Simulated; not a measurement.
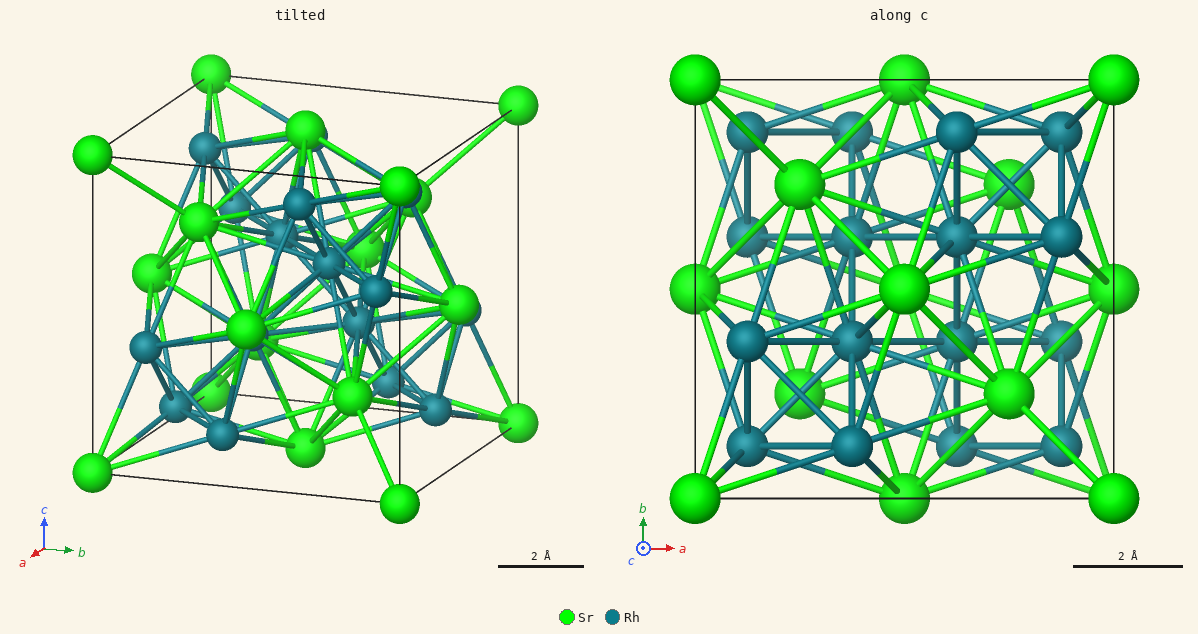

Crystal structure, ball-and-stick style, seen slightly off an axis and along the c axis. The conventional unit cell is outlined; an atom on or near a face, edge or corner is repeated at each equivalent position.

SrRh2, cubic Laves phase (C15, MgCu₂ type), space group Fd-3m (No. 227), a = 7.752 Å, b = 7.752 Å, c = 7.752 Å, α = 90.00°, β = 90.00°, γ = 90.00°. The model was built from a structure type known for this compound. Earlier steps of the study, as a rule a relaxation of our own, may have changed the cell and positions, so they can lie some per cent off the listed ones. A calculation with the program used it as input.

This one geometry was computed with an electronic-structure code (DFT, plane waves, PAW) at six levels of theory: r2SCAN, LDA, PBE, PBE with spin-orbit coupling, HSE06 and PBEsol.

Which level gives the highest pressure at this volume, and what does that say about its equilibrium volume?

Answer. Highest: PBE (0.0 GPa) and PBE with spin-orbit coupling (0.1 GPa), which points to the largest equilibrium volume. Lowest, with the smallest volume: LDA (-9.2 GPa). Levels within 0.5 GPa of each other can't be told apart.

How does the band gap change with the level of theory?

Answer. All levels give a metal.

Collect the results in a table.

Answer.
| level | cutoff (eV) | k-mesh of the run's cell | gap (eV) | pressure (GPa) |
| --- | --- | --- | --- | --- |
| r2SCAN | 500 | 6×6×6 | metal | -2.7 |
| LDA | 420 | 6×6×6 | metal | -9.2 |
| PBE | 420 | 6×6×6 | metal | 0.0 |
| PBE with spin-orbit coupling | 420 | 6×6×6 | metal | 0.1 |
| HSE06 | 420 | 6×6×6 | metal | -3.4 |
| PBEsol | 420 | 6×6×6 | metal | -5.6 |

Gaps are taken on the k-mesh or band path of each run.

Wall times with 6 atoms in the input: PBEsol single point, 1.3 s; LDA single point, 1.4 s; r2SCAN single point, 2.3 s; PBE single point with spin-orbit coupling, 8.9 s; PBE single point, 11 s; HSE06 single point, 50 s. They ran on 4 threads of Intel Xeon 6975P-C (Granite Rapids). Launch command: `dft run input.yaml --threads 4 --pin off --max-ram 7168MiB --backend cpu --events-out ev --progress --plain --runs-dir out`. This isn't a like-for-like benchmark. The hosts were shared, so the times are rough. The program was a development build.
